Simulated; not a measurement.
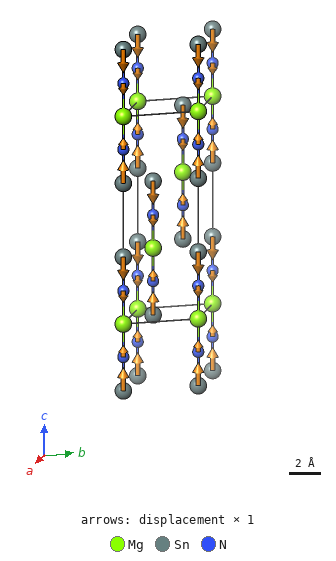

A relaxation of crystalline MgSn$_{2}$N$_{2}$ (a generated structure, set up in R-3m) (coarse preliminary run). The starting structure is drawn; orange arrows show the displacements (the part carried along by the change of the cell is left out), at their true length.

A ball-and-stick model of the conventional cell (3 times the calculation's cell), seen slightly off an axis. Lengths and directions refer to the drawn axes.

All numbers below come from DFT PBE, scalar-relativistic, plane waves, PAW.

The input:
```yaml
crystal:
  lattice:
    - [2.63770341, 1.52287877, 4.67900995]
    - [-2.63770341, 1.52287877, 4.67900995]
    - [0.0, -3.04575754, 4.67900995]
  atoms:
    - { symbol: Mg, position: [0.0, 0.0, 0.0] }
    - { symbol: Sn, position: [0.32249689, 0.32249689, 0.32249689] }
    - { symbol: Sn, position: [0.67750311, 0.67750311, 0.67750311] }
    - { symbol: "N", position: [0.15935531, 0.15935531, 0.15935531] }
    - { symbol: "N", position: [0.84064469, 0.84064469, 0.84064469] }
basis:
  ecutwfc: 420
kpoints:
  mp_grid: { grid: [6, 6, 6] }
hamiltonian:
  xc: pbe
scf:
  occupations: { method: gaussian, width: 0.1 }
  lower_state_search: "off"
output:
  forces: true
  stress: true
  eigenvalues: true
relax:
  adjacent_minimum: "off"
  f_tol: 0.04
  max_steps: 70
  cell: { stress_tol: 0.4 }
```

Launched with:
```bash
dft run input.yaml --threads 1 --pin off --max-ram 2560MiB --backend cpu --events-out ev --progress --plain --runs-dir out
```

> What happened in the run?

Over 14 accepted moves (17 points after the start) the energy falls by 1032 meV per atom. The largest force component goes from 2 to 0.026 eV/Å. Pressure: −6.40 GPa at the start and −0.15 GPa at the end. The line search rejected the trial step at point 11 of the run, counted from 0. The SCF was repeated twice at an unchanged geometry on a basis and grid sized afresh for the cell, which shifted the energy by 25.6 meV per atom at most. The largest moves relative to the cell, 1.62 Å, are those of Sn2 and Sn3. Sn3 goes along +c. Largest moves by element: Sn 1.62 Å, N 0.83 Å. Mg stays in place. The volume changes by −19.4 %, with a = b 5.275 → 4.186 Å (−20.7 %), c 14.037 → 17.982 Å (+28.1 %). Near-neighbour distances that change, for instance: Sn2–N5 3.691 → 2.427 Å, Mg1–N4 2.237 → 2.039 Å, Sn2–N4 2.290 → 2.143 Å. New near contacts form: Sn2–N5 (3.69 → 2.43 Å), Sn3–N4 (3.69 → 2.43 Å). The space group stays R-3m (No. 166). Cost: 54 s on 1 thread of Intel(R) Xeon(R) 6975P-C (Granite Rapids), with other jobs on the host, peak memory 0.49 GiB.
